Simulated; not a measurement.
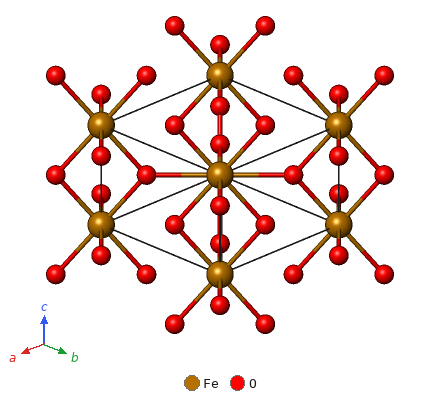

The structure, seen along [111]; the drawing may span several cells.

Structure (in its standard cell), the geometry relaxed with the program, DFT, PAW plane waves, pbesol+U; the starting structure was generated, so it need not be a known form of this composition:

```xyz
6
Lattice="4.5411 0.0000 0.0000 0.0000 4.5411 0.0000 0.0000 0.0000 2.9588" Properties=species:S:1:pos:R:3 pbc="T T T"
Fe    0.0000    0.0000    0.0000
Fe    2.2705    2.2705    1.4794
O     1.4038    1.4038    0.0000
O     3.1373    3.1373    0.0000
O     3.6744    0.8667    1.4794
O     0.8667    3.6744    1.4794
```

Predict the [111] zone-axis pattern (120 kV, kinematic, B = 1 Å²).

The spots form a centred rectangular net whose two shortest vectors correspond to d = 3.21 Å and 2.48 Å, 67.3° apart. They are -1 1 0 and -1 0 1. The pattern has symmetry 2mm. No reflection of this zone is absent.

Strongest reflections with d > 0.86 Å, one of each family (|F|² from tabulated Gaussian fits of the electron scattering factors, times a small damping for the curvature of the Ewald sphere):

| hkl | d (Å) | I (strongest = 100) |
| --- | --- | --- |
| 1 -1 0 | 3.211 | 100 |
| 2 -2 0 | 1.606 | 46 |
| 2 -1 -1 | 1.674 | 36 |
| 1 0 -1 | 2.479 | 27 |
| 3 -3 0 | 1.070 | 18 |
| 1 1 -2 | 1.344 | 17 |

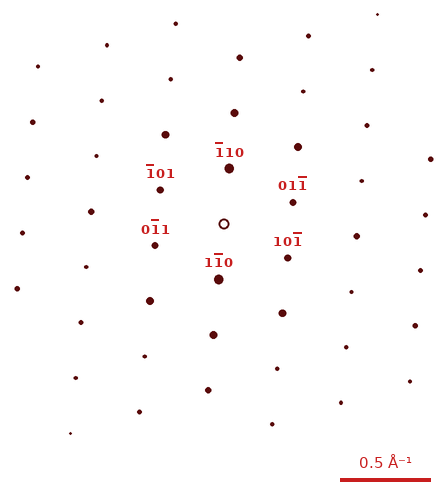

Calculated pattern, seen from the source side with [111] pointing towards the source.

The run behind this (6 atoms in its input) took 51 s of wall time on 2 threads (processor not recorded). The command was `dft run input.yaml --threads 2 --pin off --max-ram 4096MiB --backend cpu --events-out ev --progress --plain --runs-dir out`. The program was a development build.
